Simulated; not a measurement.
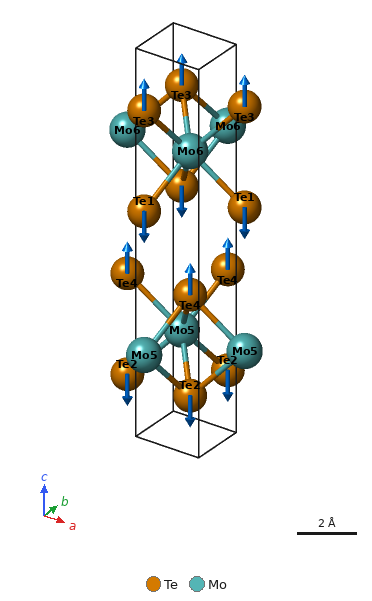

A relaxation of crystalline Te2Mo (a generated structure, set up in P6_3/mmc). The starting structure is drawn; blue arrows show the displacements, 30 times their true length.

The picture is a ball-and-stick view of the cell of the calculation, seen slightly off an axis.

These are results of an electronic-structure code, DFT, PBE, plane-wave PAW, default files, scalar-relativistic, not measurements. (plane-wave cutoff 420 eV; k-point mesh 14 × 14 × 3; occupations fermi dirac; smearing width 0.02 eV; no spin polarisation; atoms relaxed in a fixed cell; force threshold 0.02 eV/Å; at most 60 steps)

### Atoms of which element are displaced furthest, and by how much?

Tellurium: up to 0.038 Å, against 0.000 Å for molybdenum.

### Describe the change and its energy.

The largest moves, 0.038 Å, are those of Te1, Te2, Te3 and Te4. Te1 goes along −c. Mo stays in place. The lattice vectors keep their values. Near-neighbour distances that change, for instance: Te1–Mo6 2.687 → 2.713 Å. The space group stays P6_3/mmc (No. 194). The energy falls by 7.1 meV per atom in 2 accepted moves (3 points after the start). The largest force component goes from 0.58 to 0.00052 eV/Å. The line search rejected the trial step at point 1 of the run, counted from 0. Cost: 35 s on 1 thread of Intel(R) Xeon(R) 6975P-C (Granite Rapids), with other jobs on the host, peak memory 0.65 GiB.
